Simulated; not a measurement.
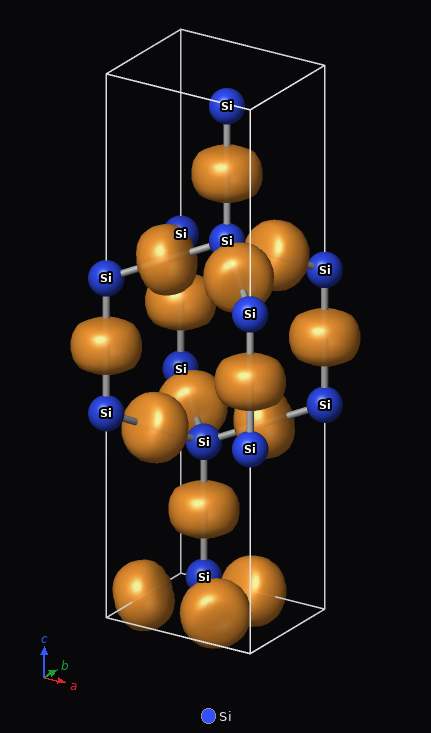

Figure 1: Si. Isosurface of the electron localisation function at 0.85 (orange), seen slightly off an axis. Core shells and regions of very low density are left out. Sticks mark near contacts.

Space group R-3m; a generated structure, not necessarily the stable one.

Theory: DFT r2SCAN, scalar-relativistic, plane waves, PAW.

### What do the ELF domains correspond to?

The ELF exceeds this value in twelve regions between bonded Si–Si atoms (shared pairs), counted in one cell of 6 atoms. Regions shared between cells count once. Along the contacts the grid gives the following. Si–Si (2.36 Å): the ELF peaks at about 0.95 between the atoms (a covalent bond).

### Does the calculation make it a metal, or give it a gap?

It is gapped, with a Kohn–Sham gap of 0.70 eV at the computed k-points (the band edges may lie off the mesh, which would make the gap smaller).

The r2SCAN single point behind this (2 atoms in its input) took 2.2 s of wall time on 4 threads of Intel Xeon Platinum 8375C (Ice Lake), with a peak memory of 0.47 GiB. The host was shared with other jobs. The program was a development build.
